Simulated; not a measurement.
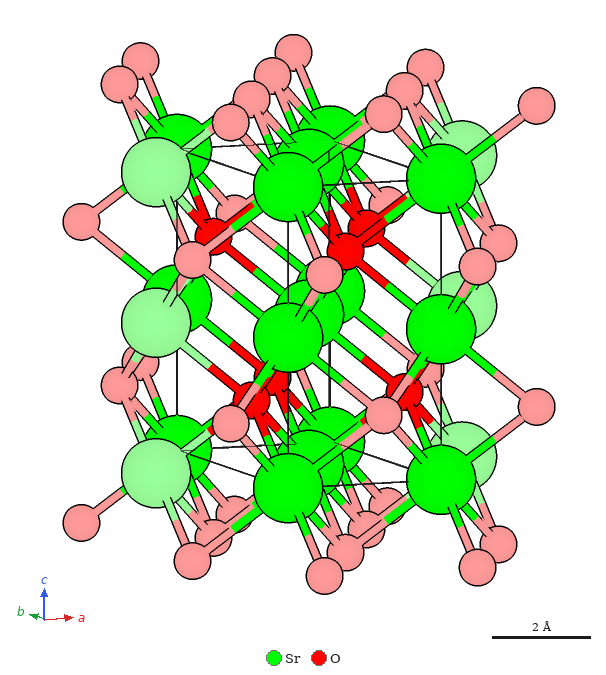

Figure: ball-and-stick view slightly off an axis. The box is the conventional unit cell; atoms on or close to its faces, edges and corners are drawn wherever they repeat. The bonded neighbours beyond the faces are included, in fainter colours.

SrO, space group Cmcm (No. 63), a = 3.389 Å, b = 6.172 Å, c = 6.255 Å, α = 90.00°, β = 90.00°, γ = 90.00°. The initial geometry was a structure type filled with these elements by a generator (whether the compound takes this form wasn't checked). The cell was then strained or its atoms displaced on purpose. An electronic-structure calculation with the program was run on it.

This one geometry was computed with an electronic-structure code (DFT, plane waves, PAW) at three levels of theory: r2SCAN, PBE and HSE06. It was relaxed with r2SCAN and then strained.

Q: Which level gives the highest pressure at this volume, and what does that say about its equilibrium volume?

A: Highest: PBE (6.7 GPa), which points to the largest equilibrium volume. Lowest, with the smallest volume: r2SCAN (4.7 GPa) and HSE06 (4.4 GPa). Levels within 0.5 GPa of each other can't be told apart.

Q: How does the band gap change with the level of theory?

A: PBE: a gap of 3.36 eV, direct; r2SCAN: a gap of 3.89 eV, direct; HSE06: a gap of 4.89 eV, direct.

Q: Collect the results in a table.

A:
| level | cutoff (eV) | k-mesh of the run's cell | gap (eV) | pressure (GPa) |
| --- | --- | --- | --- | --- |
| r2SCAN | 500 | 12×12×4 | 3.89 | 4.7 |
| PBE | 420 | 12×12×4 | 3.36 | 6.7 |
| HSE06 | 420 | 6×6×4 | 4.89 | 4.4 |

Gaps are taken on the k-mesh or band path of each run.

Wall times with 4 atoms in the input: PBE single point, 6.4 s; r2SCAN single point, 23 s; HSE06 single point, 1.7 min. They ran on 4 threads of Arm Neoverse N1. Launch command: `dft run input.yaml --threads 4 --pin off --max-ram 3686MiB --backend cpu --events-out ev --progress --plain --runs-dir out`. The times give a sense of scale, and aren't a controlled comparison. The hosts were shared, so the times are rough. The program was a development build.
